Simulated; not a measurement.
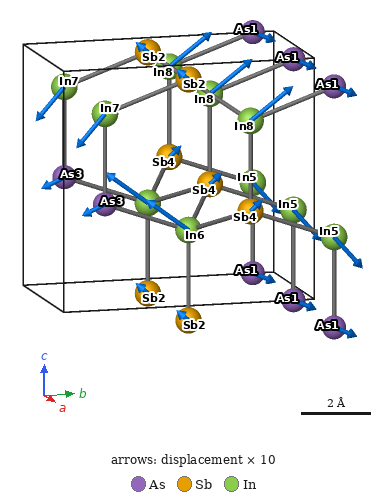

A relaxation of crystalline In₂SbAs (a generated structure, set up in Pmn2_1). The starting structure is drawn; blue arrows show the displacements (the part carried along by the change of the cell is left out), 10 times their true length.

The picture is a ball-and-stick view of the cell of the calculation, repeated 2 × 1 × 1 with one cell outlined, seen slightly off an axis.

The calculation used DFT, PBE, plane waves, PAW. (plane-wave cutoff 420 eV; k-point mesh 6 × 4 × 4; occupations fermi dirac; smearing width 0.02 eV; no spin polarisation; cell and atoms relaxed; force threshold 0.005 eV/Å)

### Atoms of which element are displaced furthest, and by how much?

Indium: up to 0.16 Å, against 0.08 Å for arsenic.

### What happened in the run?

Over 6 accepted moves (7 points after the start) the energy falls by 0.748 eV per cell of the calculation. The largest force component goes from 1.1 to 0.0026 eV/Å. The pressure goes from 6.27 to −0.01 GPa. The SCF was repeated once at an unchanged geometry on a basis and grid sized afresh for the cell, which shifted the energy by 4.9 meV per cell of the calculation at most. The largest moves relative to the cell, 0.16 Å, are those of In6 and In8. In6 goes roughly along [0 −1 1]. Largest moves by element: In 0.16 Å, As 0.08 Å, Sb 0.05 Å. The volume changes by +11.1 %, with a 4.376 → 4.525 Å (+3.4 %), b 7.580 → 7.840 Å (+3.4 %), c 7.146 → 7.425 Å (+3.9 %). Among the contacts that change: Sb2–In7 2.680 → 2.866 Å, Sb2–In6 2.680 → 2.850 Å, Sb2–In8 2.680 → 2.835 Å, As1–In7 2.680 → 2.726 Å. Bond angles that change, for instance: As1–In7–Sb2 109.5° → 104.9°, As3–In6–Sb4 109.5° → 113.9°, Sb4–In6–Sb4 109.5° → 105.9°. The space group stays Pmn2_1 (No. 31).

Cost: the PBE relaxation behind this (8 atoms in its input) took 1.8 min (wall time) on 4 threads of Arm Neoverse V1, with a peak memory of 0.97 GiB. Launch command: `dft run input.yaml --threads 4 --pin off --max-ram 6451MiB --backend cpu --events-out ev --progress --plain --runs-dir out`. The host was shared, and the program was a development build.
